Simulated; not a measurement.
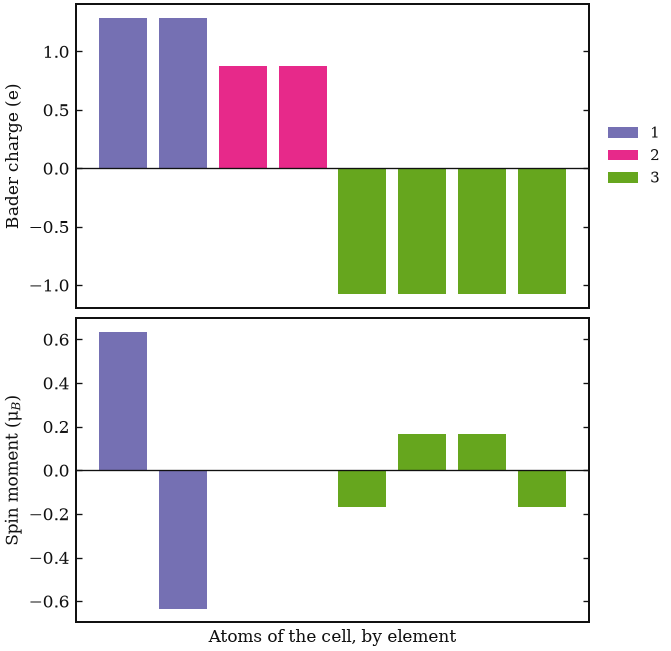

Bader charges of the atoms (positive: electrons lost), with their spin moments below.

The material is NaNiO2, space group P-1, 8 atoms in the cell.

DFT with r2SCAN, PAW plane waves, spin-polarised, 4×5×6 k mesh, Fermi-Dirac smearing of 0.1 eV.

### Which number is which element?

1 is Ni; 2 is Na; 3 is O. The Bader charges are Ni +1.29 e, Na +0.87 e and O −1.08 e.

This magnetic state lies 9 meV an atom above the lowest one found. The structure was built from a prototype or by substitution, so it need not be a known phase. The atoms aren't at rest in this cell (largest force 0.8 eV/Å), so the relaxed material can differ.

Time and hardware: the run behind this (8 atoms in its input) needed 2.5 min of wall time on one thread (processor not recorded). The program was a development build.
